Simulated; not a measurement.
**Al2Co: density, localisation and related maps**

```
Al Co
1.0
     2.63101    0.00000    0.00000
    -1.31550    2.27852    0.00000
     0.00000    0.00000    7.91743
Al Co
2 1
Direct
  0.00000 0.00000 0.18576
  0.00000 0.00000 0.81424
  0.00000 0.00000 0.50000
```

Space group P6/mmm; a structure generated by program, which may or may not match a known phase; spin-polarised.

Computed with an electronic-structure code, DFT PBE, scalar-relativistic, plane waves, PAW.

Core electrons are frozen (PAW), and the valence fields are smoothed inside the atomic spheres.

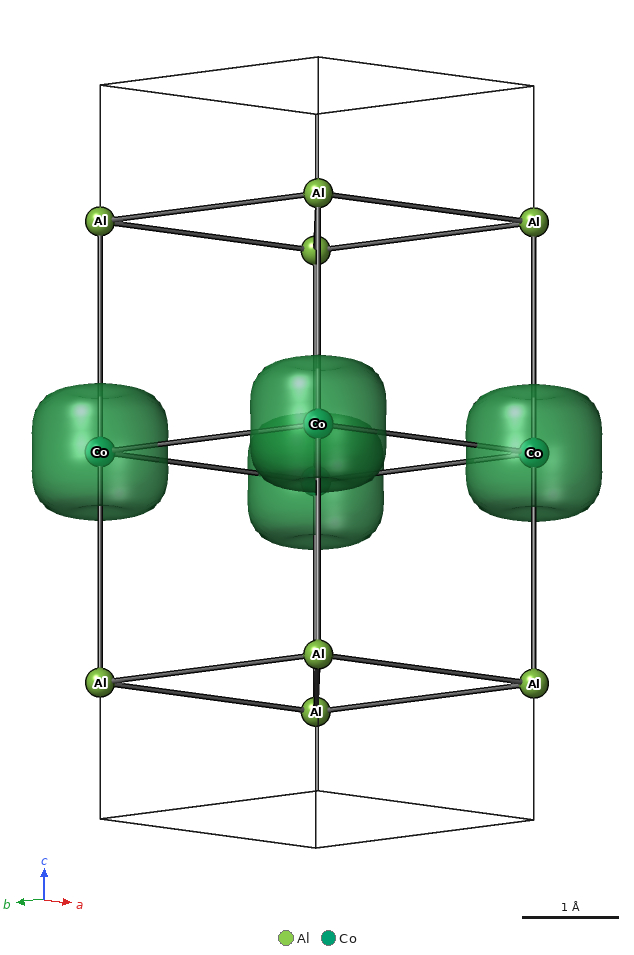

Figure 1. Isosurfaces of the spin density (up minus down) at +0.15 (green) and −0.15 e/Å³ (red), seen at an oblique angle. Sticks mark near contacts.

Q: Describe the spin distribution.

A: The largest spin moments sit on Co: +1.6 μB in one cell of 3 atoms: parallel main moments, as the calculation's own cell holds one site of this kind. The cell of the calculation (3 atoms) carries 1.5 μB of net spin moment. Only one sign reaches the isovalue.

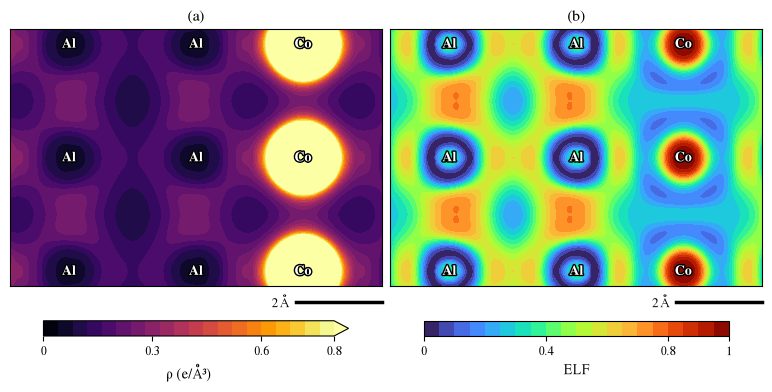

Figure 2. (a) valence pseudo-density; (b) ELF on the (11̄0) plane of the conventional cell.

Q: What does the map show?

A:
- The section cuts through Al and Co sites.
- Al–Co (2.49 Å): the density is about 0.29 e/Å³ at the midpoint; the ELF peaks at about 0.65 between the atoms.
- Al–Al (2.63 Å): ρ at the midpoint is about 0.26 e/Å³; the ELF peaks at about 0.75 between the atoms.
- Co–Co (2.63 Å): the density is about 0.26 e/Å³ at the midpoint; the ELF is about 0.30 at the midpoint (no localised pair shows between them).
- Between the atoms the lowest density in this plane is 0.09 e/Å³.
- The features right at Co lie inside the PAW spheres, where the map follows smoothed inner orbitals and isn't to be read closely.

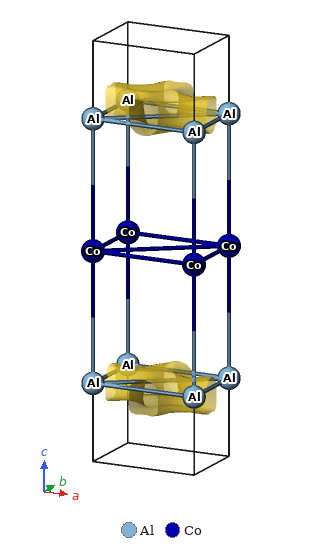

Figure 3. Isosurface of the ELF at 0.7 (yellow), seen slightly off an axis. Only the valence region is drawn (cores and ρ < 0.01 e/Å³ removed). Sticks mark near contacts.

Q: Identify the bonds, lone pairs and shells in this picture.

A: The ELF exceeds this value in sheets that run through the cell in two directions, counted in one cell of 3 atoms. Any copies at cell faces, edges or corners count once.

Q: Metal or insulator at this level of theory?

A: It is gapless in this calculation (a metal or semimetal).

Run time: the PBE cell relaxation behind this (3 atoms in its input) needed 1.9 min on one thread of Arm Neoverse V2, with a peak memory of 0.58 GiB. Command: `dft run input.yaml --threads 1 --pin off --max-ram 2560MiB --backend cpu --events-out ev --progress --plain --runs-dir out`. The host was shared with other jobs. The program was a development build.
